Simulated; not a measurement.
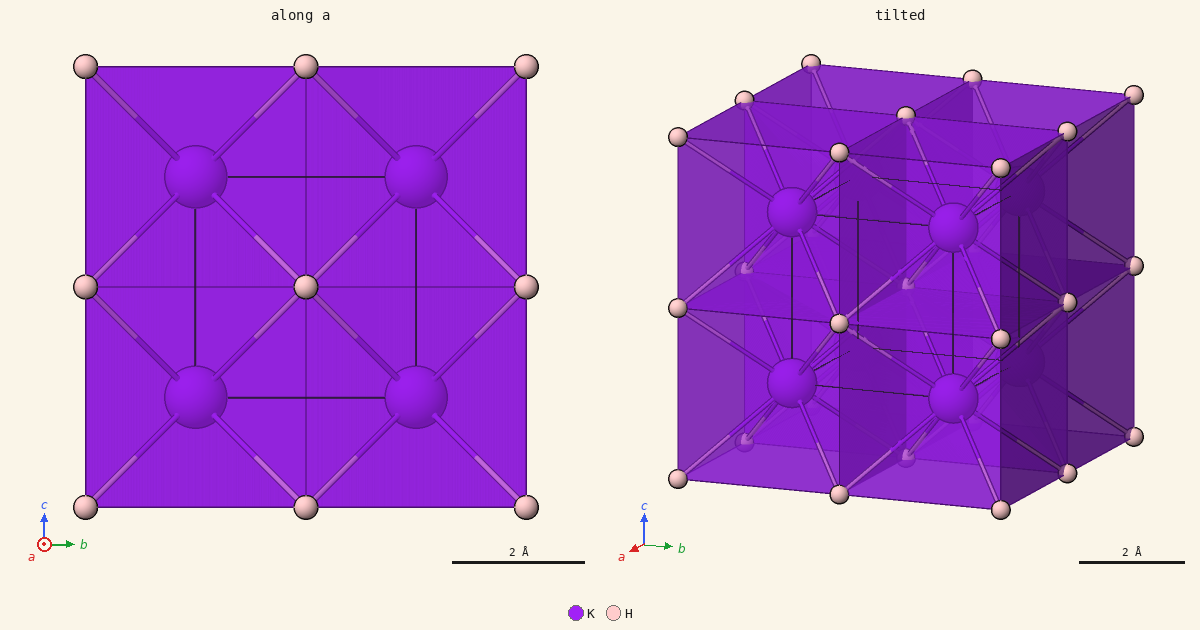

The structure above is drawn in polyhedral style and viewed along the a axis and slightly off an axis. The lines enclose the unit cell; boundary atoms appear with their images. Some neighbours outside the box are added.

KH, a = 3.36 Å, b = 3.36 Å, c = 3.36 Å, α = 90.00°, β = 90.00°, γ = 89.20°.

The calculation used DFT, HSE06, plane waves, PAW, with a kinetic-energy cutoff of 420 eV, k-grid 6×6×6, no spin polarisation.

Metal or not?

An insulator at this level, with a gap of 3.20 eV, indirect; the smallest direct gap is 4.66 eV.

Under what pressure is the structure?

The computed pressure is 0.4 GPa (compressed: it would expand).

Origin of the cell: a structure type filled with these elements by a generator (whether the compound takes this form wasn't checked). The cell was then strained or its atoms displaced on purpose. A calculation with the program used it as input.

The HSE06 single point behind this (2 atoms in its input) needed 37 s of wall time on 4 threads (processor not recorded). The command was `dft run input.yaml --threads 4 --pin off --max-ram 3686MiB --backend cpu --events-out ev --progress --plain --runs-dir out`. The program was a development build.
